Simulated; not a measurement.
Structure of Ba:

```
CELL_PARAMETERS angstrom
7.78100 0.00000 0.00000
0.00000 7.78100 0.00000
0.00000 0.00000 7.78100
ATOMIC_POSITIONS crystal
Ba 0.00000 0.00000 0.00000
Ba 0.50000 0.50000 0.50000
Ba 0.25000 0.00000 0.50000
Ba 0.75000 0.00000 0.50000
Ba 0.50000 0.25000 0.00000
Ba 0.50000 0.75000 0.00000
Ba 0.00000 0.50000 0.25000
Ba 0.00000 0.50000 0.75000
```

It is based on coordinates from a relaxation with DFT, PBEsol, plane waves (420 eV) with PAW, scalar-relativistic; the starting structure was generated, so it need not be a known form of this composition.

> Predict radii and indices of the first 4 visible rings (3 % of the strongest or more) for λ = 0.2066 Å and a flat detector at 890 mm.

| ring | radius | 2θ (°) | d (Å) | hkl |
| --- | --- | --- | --- | --- |
| 1 | 47.3 mm | 3.04 | 3.89 | 200 |
| 2 | 52.9 mm | 3.40 | 3.48 | 210 |
| 3 | 58.0 mm | 3.73 | 3.18 | 211 |
| 4 | 82.1 mm | 5.27 | 2.25 | 222 |

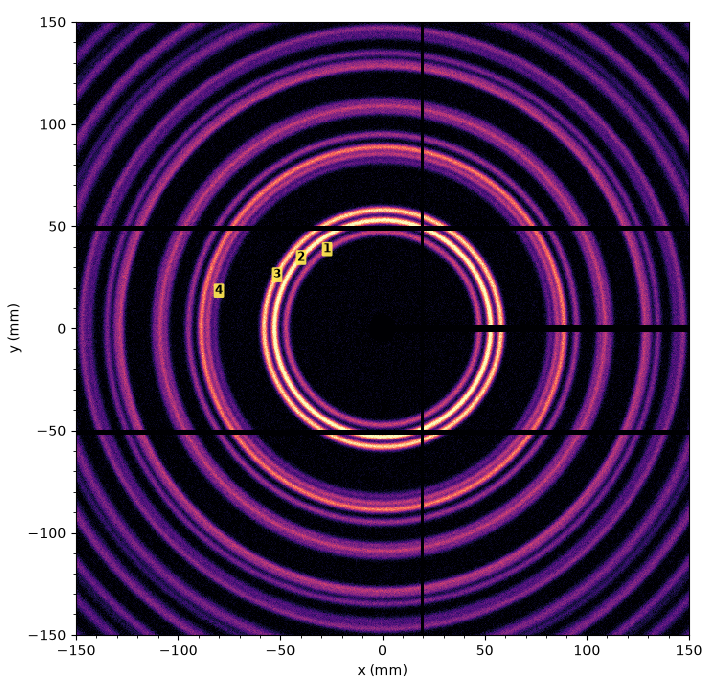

Simulated X-ray powder rings on a flat area detector normal to the beam: λ = 0.2066 Å, sample-to-detector distance 890 mm, axes in mm from the beam centre, beam polarised horizontally, for a fine-grained powder without texture. Kinematic intensities with B = 0.3 Å² for all atoms, without absorption; brightness goes as intensity to the power 0.6, clipped at the top, with counting noise. Reflections closer than the ring width show as one ring. The numbers mark the rings of the table.

The PBEsol relaxation behind this (8 atoms in its input) took 24 s on 4 threads of Arm Neoverse V1, with a peak memory of 1.1 GiB. Launch command: `dft run input.yaml --threads 4 --pin off --max-ram 8192MiB --backend cpu --events-out ev --progress --plain --runs-dir out`. The host was shared, so the time is rough. The program was a development build.
